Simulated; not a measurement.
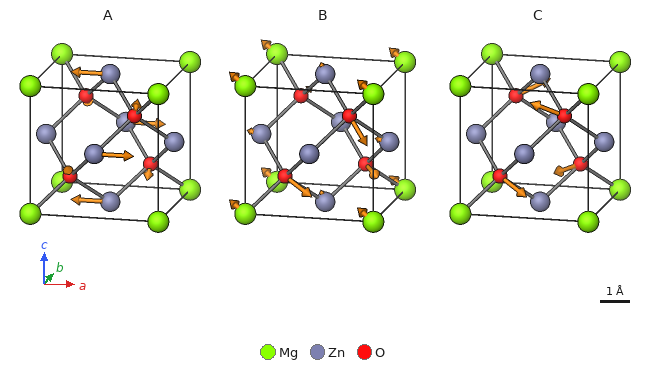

Modes of a crystal of MgZn₃O₄ (a generated structure), space group P-43m (No. 215), at the zone centre (one member of each degenerate set). The orange arrows are the displacements of the atoms (eigenvector over the root of the mass), of arbitrary overall length and sign. The picture is a ball-and-stick view of the cell of the calculation, seen slightly off an axis.

Computed with an electronic-structure code, DFT PBE, scalar-relativistic, plane waves, PAW.

Frequencies are those without the non-analytic (LO–TO) term.

Q: Give the symmetry species and the selection rules of each.

A: A is T₁, silent by symmetry (neither infrared- nor Raman-active) (130 cm⁻¹). B is T₂, infrared- and Raman-active by symmetry (385 cm⁻¹). C is E, Raman-active by symmetry (512 cm⁻¹).

The PBE phonon run behind this took 9.6 min of wall time on one thread of Intel Xeon 6975P-C (Granite Rapids), with a peak memory of 2 GiB. The host was shared, and the program was a development build.
